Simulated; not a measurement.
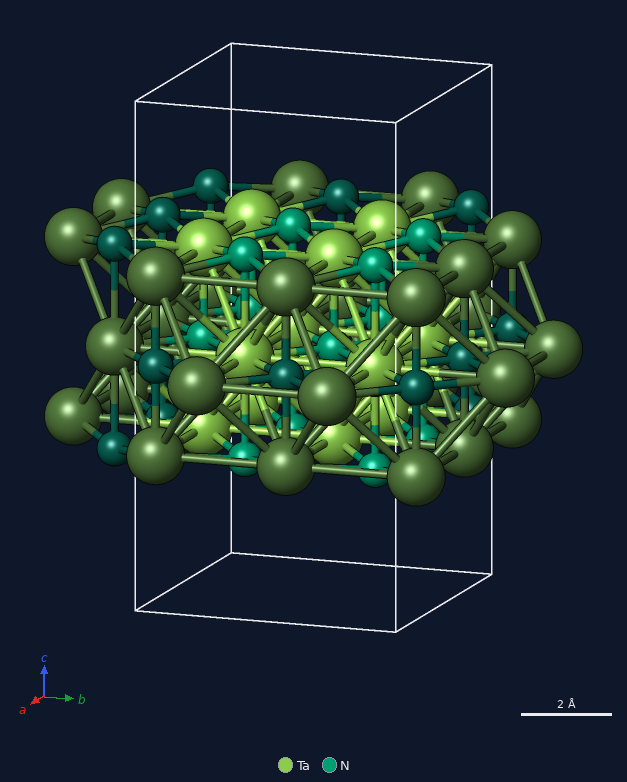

The structure (ball-and-stick view of the 2 × 2 repeat of the cell, with the vacuum cut short, seen slightly off an axis; neighbours outside the cell are drawn fainter). Near neighbours in the crystal (not all of them lie inside the picture): Ta has 5 N at 2.06 to 2.22 Å and 8 Ta at 3.01 to 3.11 Å; N has 5 Ta at 2.22 to 2.35 Å; Ta has 6 N at 2.20 to 2.35 Å and 12 Ta at 3.01 to 3.11 Å; N has 6 Ta at 2.06 to 2.20 Å.

## TaN: single-point calculation

- system: TaN (slab, 6 atoms in the cell)
- method: DFT, r2SCAN, plane waves, PAW, no spin polarisation

The program's output:
```
Warning: basis.ecutwfc = 450.3484423711014 eV is below the records' recommended 500 eV, and the density's cutoff is lower with it unless basis.ecutrho_ratio is high enough to keep the records' density cutoff: compare with a run at a higher cutoff
Engine: dft, aarch64-unknown-linux-gnu
Pseudopotentials: kind: paw
Pseudopotential: Ta, paw, valence charge 13, recommended cutoff 500 eV (meta_gga), Ta.paw
Pseudopotential: N, paw, valence charge 5, recommended cutoff 500 eV (meta_gga), N.paw
Functional definition: r2SCAN
  parameter k0 = 0.174
  parameter k1 = 0.065
  parameter a1 = 4.9479
  exchange = r2scan_x(k0 = k0, k1 = k1, a1 = a1)
  correlation = r2scan_c
Crystal: 6 atoms, lattice volume = 132.364 Å³
Basis set: ecut = 450.3484423711014 eV, 2879 PW (Γ), exchange–correlation on 96×96×384 points (64 copies of the dense FFT grid, shifted against one another)
Bands: 33, of which v1, the nominal top of the filled ones, is band 27 counted from 1 (26 counted from 0)
Symmetry: 8 space group operations
k-points: 21 of 121
Non-local potential: Ta, projectors of the file, l = 0: 3, l = 1: 2, l = 2: 2, l = 3: 1
Non-local potential: N, projectors of the file, l = 0: 2, l = 1: 2, l = 2: 1
PAW form: soft (Blöchl's): semilocal exchange-correlation on the pseudo side does not see the compensation charge
PAW frozen core: Ta, regenerated for the run's functional (the file was generated under x = pbe(κ = 0.804, μ = 0.2195149727645171), c = pbe(β = 0.06672455060314922))
PAW frozen core: N, regenerated for the run's functional (the file was generated under x = pbe(κ = 0.804, μ = 0.2195149727645171), c = pbe(β = 0.06672455060314922))
PAW one-centre angular grid: Ta, 590 points (default); XC on 160 Gauss nodes
PAW one-centre angular grid: N, 302 points (default); XC on 160 Gauss nodes
Initial density: superposition of atomic densities (neutral atoms: chi_scale 0, normalization atom), corrected by the library's trained network
Initial wavefunctions: pseudopotential atomic-orbital guess
Functional: x = r2scan, c = r2scan; τ floored in thin density (d = 2e-4 eV/Å³)
SCF iter   1: F=—  HF=-30991.225558 eV  |F-HF|=—  |Δ(HF+E_count)|=         —  Δρ=9.18e-3  dr2=2.35e-1  dr2_τ=3.28e-1  ethr=1.77e-3  p=-0.000 e·Å  D=-2.38e-9 V/Å  ΔV_dip=0.00 eV  dr2_dipole=4.67e-10  V_vac-E_F(+/−)=3.11/3.11 eV  ⟨swp⟩=7.7  Hψ=3470  notcnv=0
efield: sawtooth ramp at fractional position 0.9500 (placed from the atoms, in the widest stretch of the axis that holds none; the zero of the levels goes with the place), width 0.1000; the density the first Hamiltonian is built on has a dipole p = -0.000 e·Å; the dipole correction subtracts the counter field D = -2.38e-9 V/Å, which shifts the + side's vacuum level by +0.00 eV against the − side's; the planar-averaged density in the ramp window peaks in size at 1.5e-3 e/Å³
preconditioner: auto → LDOS  [metal: Δε(μ)=0.035 eV  Ē_g=9.534 eV  σ=0.050 eV  W_gap=0.17  n_scr=30 (ndim 8)  ℏωp=17.7 eV  f_vac=0.428  D(μ)=4.11/eV (n_scr^D=30)  β→1.0]
SCF iter   2: F=—  HF=-30991.376754 eV  |F-HF|=—  |Δ(HF+E_count)|=   1.51e-1  Δρ=4.76e-3  dr2=3.34e-2  dr2_τ=8.80e-3  ethr=4.36e-4  p=-0.000 e·Å  D=-2.94e-5 V/Å  ΔV_dip=0.00 eV  dr2_dipole=4.22e-9  V_vac-E_F(+/−)=3.16/3.17 eV  ⟨swp⟩=3.3  Hψ=1334  notcnv=0  defer=8
SCF iter   3: F=—  HF=-30991.373925 eV  |F-HF|=—  |Δ(HF+E_count)|=   2.83e-3  Δρ=1.93e-3  dr2=7.26e-3  dr2_τ=9.05e-4  ethr=6.19e-5  p=-0.000 e·Å  D=-2.09e-5 V/Å  ΔV_dip=0.00 eV  dr2_dipole=2.62e-10  V_vac-E_F(+/−)=3.20/3.21 eV  ⟨swp⟩=2.3  Hψ=1123  notcnv=0  defer=8
SCF iter   4: F=—  HF=-30991.373881 eV  |F-HF|=—  |Δ(HF+E_count)|=   4.41e-5  Δρ=8.51e-4  dr2=2.06e-3  dr2_τ=1.45e-4  ethr=1.34e-5  p=-0.000 e·Å  D=-1.00e-5 V/Å  ΔV_dip=0.00 eV  dr2_dipole=4.22e-12  V_vac-E_F(+/−)=3.24/3.25 eV  ⟨swp⟩=2.2  Hψ=1045  notcnv=0  defer=8
SCF iter   5: F=—  HF=-30991.374077 eV  |F-HF|=—  |Δ(HF+E_count)|=   1.96e-4  Δρ=2.26e-4  dr2=8.45e-5  dr2_τ=1.26e-5  ethr=3.81e-6  p=-0.000 e·Å  D=-1.34e-6 V/Å  ΔV_dip=0.00 eV  dr2_dipole=3.98e-13  V_vac-E_F(+/−)=3.27/3.28 eV  ⟨swp⟩=2.3  Hψ=1035  notcnv=0  defer=8
SCF iter   6: F=—  HF=-30991.374079 eV  |F-HF|=—  |Δ(HF+E_count)|=   2.23e-6  Δρ=4.92e-5  dr2=7.86e-6  dr2_τ=5.11e-7  ethr=1.56e-7  p=-0.000 e·Å  D=-3.07e-7 V/Å  ΔV_dip=0.00 eV  dr2_dipole=2.11e-11  V_vac-E_F(+/−)=3.28/3.29 eV  ⟨swp⟩=3.3  Hψ=1426  notcnv=0  defer=8
SCF iter   7: F=—  HF=-30991.374080 eV  |F-HF|=—  |Δ(HF+E_count)|=   2.60e-7  Δρ=1.68e-5  dr2=9.26e-7  dr2_τ=4.09e-8  ethr=1.46e-8  p=0.000 e·Å  D=1.08e-7 V/Å  ΔV_dip=-0.00 eV  dr2_dipole=4.98e-13  V_vac-E_F(+/−)=3.28/3.30 eV  ⟨swp⟩=2.3  Hψ=1199  notcnv=0  defer=8
SCF iter   8: F=-30991.374079 eV  HF=-30991.374079 eV  |F-HF|=4.37e-8  |Δ(HF+E_count)|=   1.04e-7  Δρ=6.39e-6  dr2=8.10e-8  dr2_τ=1.41e-8  ethr=1.85e-10  p=0.000 e·Å  D=1.15e-7 V/Å  ΔV_dip=-0.00 eV  dr2_dipole=9.64e-14  V_vac-E_F(+/−)=3.29/3.30 eV  ⟨swp⟩=9.4  Hψ=4256  notcnv=0
WARN: efield: at this solve's end the planar-averaged density reaches 1.12e-3 e/Å³ inside the ramp window [0.8770, 0.1230] (bound 1e-5 e/Å³); the window's nearer edge stands 2.82 Å from this solve's nearest atom along the axis. Its work functions, free energy, forces, stress, dipole, levels and responses can be off, and this figure does not tell by how much. The cell may have no vacuum along `efield.axis`. A short vacuum, a low `basis.ecutwfc` or `basis.ecutrho_ratio` and negative occupations (`scf.occupations.method`) can put density there. See the manual's quickstart, § The vacuum guard
SCF 1 converged in 8 iterations: F = -30991.374079 eV  dr2 = 8.10e-8
  greatest PAW one-centre occupation: 0.998 electrons in one spin orbital (limit 2), on the Ta atom at site 2 (counted from 0), in its partial waves of l = 0
SCF converged after 8 iterations
Free energy (F): -30991.374079 eV
Harris-Foulkes:  -30991.374079 eV  (|F-HF|=4.37e-8)
Internal energy: -30991.338269 eV  (E = F + TS)
E sigma→0 (E₀):  -30991.356174 eV
Entropy (-TS):   -0.035811 eV (-5.968 meV/atom)
Fermi energy:    8.749807 eV
Dipole field:    D = 0.000001 V/Å  (p = 0.000000 e·Å, saw-weighted, corrected)
Work function:   Φ+ = 3.2857 eV (in doubt: plateau slope 2.0e-1 eV/Å)   Φ− = 3.2984 eV (in doubt: plateau slope 1.6e-1 eV/Å)
Levels:          The Fermi level and band energies are counted from a zero that moves with the ramp; work functions are not
Vacuum region:   at the solve's end the planar-averaged density reaches 1.12e-3 e/Å³ inside the ramp window [0.8770, 0.1230] (bound 1e-5 e/Å³)
--- Per-component energies (eV) ---
  E_band       = -861.956369
  E_kinetic    = 1495.564774
  E_local      = -20223.739078  (includes V_loc(G=0)·N_el)
  E_nonlocal   = 178.414309
  E_hartree    = 9489.783965
  E_xc         = -792.192024
  E_vxc        = -919.774914  (∫ρ·V_xc dr)
  E_paw        = -25655.459420  (= ΣΔE_a)
  E_vpaw       = -420.305303  (= ΣTr[D̂ρ^β])
  E_aug_tail   = 0.000506  (compensation charges beyond the density's cutoff)
  E_vtau       = 48.293185  (kinetic-family band-sum trace: ∫τ·v_τ [+ j·A + Jᵃ·Aᵃ] dr)
  E_efield     = 0.000000  (sawtooth field / dipole correction)
  E_vefield    = -0.000000  (∫n·V_field dr)
  E_ewald      = 4518.646233
  E_core_change = -2.357535  (= ΣΔE_core)
  E_smearing   = -0.035811  (= −TS)
  E_closure    = -0.000000  (closes the sum)
  Σ components = -30991.374079   (vs F -30991.374079, Δ=0.00e0)
--- Forces (eV/Å), atoms counted from 1 ---
  atom   1  Ta     0.00000000     0.00000000     0.00005092
  atom   2  N      0.00000000     0.00000000     0.00807508
  atom   3  Ta    -0.00000000    -0.00000000    -0.00000297
  atom   4  N     -0.00000000    -0.00000000    -0.00000332
  atom   5  Ta    -0.00000000     0.00000000    -0.00004628
  atom   6  N     -0.00000000    -0.00000000    -0.00807435
  max |Σ_I F_I| component: 9.21e-7 eV/Å
--- Stress (GPa, compression-positive) ---
       -9.829236       0.000000       0.000000
        0.000000      -9.829236       0.000000
        0.000000       0.000000      -0.131150
  P = ⅓ Tr σ = -6.5965 GPa (-65.965 kbar)
--- Band table (eV; the first three rows and the last of 21) ---
  k-point 0: bands = ["-62.7314", "-62.7276", "-62.2442", "-28.9299", "-28.8394", "-28.4499", "-28.4499", "-28.3794", "-28.3794", "-28.0662", "-28.0662", "-28.0169", "-10.8784", "-9.0857", "-8.9309", "0.7558", "2.4944", "3.1500", "3.1500", "3.4685", "3.5601", "4.9829", "4.9829", "5.0550", "5.1768", "5.1768", "6.6289", "7.3196", "7.3196", "8.3784", "9.2040", "10.0643", "10.2856"]
  k-point 1: bands = ["-62.7296", "-62.7260", "-62.2429", "-28.9201", "-28.8545", "-28.4774", "-28.4409", "-28.4329", "-28.3749", "-28.0978", "-28.0656", "-28.0029", "-10.7601", "-8.9778", "-8.8179", "0.6979", "2.0393", "2.7462", "2.8301", "3.4755", "3.8073", "4.0505", "4.5945", "4.7919", "5.0151", "5.9060", "7.0855", "7.3346", "7.4095", "8.4254", "9.5716", "10.1660", "10.5803"]
  k-point 2: bands = ["-62.7247", "-62.7219", "-62.2392", "-28.9008", "-28.8946", "-28.5588", "-28.5519", "-28.4160", "-28.3628", "-28.1731", "-28.0648", "-27.9812", "-10.4323", "-8.6773", "-8.5027", "0.5079", "0.9431", "2.1198", "2.4754", "2.8259", "3.2196", "3.4869", "3.7852", "3.9906", "5.7244", "6.7566", "7.5344", "7.6791", "7.9984", "8.5676", "10.0885", "10.4125", "10.8659"]
  k-point 20: bands = ["-62.6898", "-62.6896", "-62.2073", "-28.8835", "-28.8730", "-28.7537", "-28.7381", "-28.7302", "-28.7219", "-28.3682", "-28.3644", "-28.0534", "-10.1775", "-8.4852", "-8.2186", "1.2486", "1.2879", "1.4364", "2.9258", "3.0216", "3.1586", "3.4250", "3.7996", "4.0142", "4.1796", "5.2227", "8.7586", "8.8103", "10.3565", "12.1425", "12.2257", "12.3158", "12.4003"]
```

The run was set up as follows.

Input:
```yaml
crystal:
  lattice:
    - [3.1085816348, 0.0, 0.0]
    - [0.0, 3.1085816348, 0.0]
    - [0.0, 0.0, 13.6976]
  atoms:
    - { symbol: Ta, position: [0.25, 0.25, 0.3496165807] }
    - { symbol: "N", position: [0.75, 0.75, 0.3285247969] }
    - { symbol: Ta, position: [0.75, 0.75, 0.5000000106] }
    - { symbol: "N", position: [0.25, 0.25, 0.5000000097] }
    - { symbol: Ta, position: [0.25, 0.25, 0.6503834174] }
    - { symbol: "N", position: [0.75, 0.75, 0.6714752031] }
kpoints:
  mp_grid: { grid: [11, 11, 1] }
scf:
  occupations: { method: fermi_dirac, width: 0.05 }
hamiltonian:
  xc: r2scan
  pseudopotentials: { kind: paw }
output:
  forces: true
  stress: true
  eigenvalues: true
efield:
  axis: 3
  amplitude: 0
  dipole_correction: true
basis:
  ecutwfc: "33.1 Ry"
```

Command:
```bash
dft run input.yaml --threads 2 --pin off --max-ram 4096MiB --backend cpu --events-out ev --progress --plain --runs-dir out
```

Summary:

```csv
quantity,value
outcome,converged
electrons treated,54
free energy,−30991.3741 eV
Fermi energy,8.750 eV
largest force (length of the vector),0.008 eV/Å
hardware,"2 threads of Arm Neoverse V2, 24 GiB of memory available, shared host"
wall time,8.6 s (CPU time 17 s)
peak memory,0.56 GiB
```

Notes:

Settings noted for this run: basis.ecutwfc = "33.1 Ry". Warnings of the run: the cutoff is below the recommended one; the density in the vacuum is higher than it should be, so vacuum levels may be off. Spin–orbit coupling is left out, which matters for Ta.
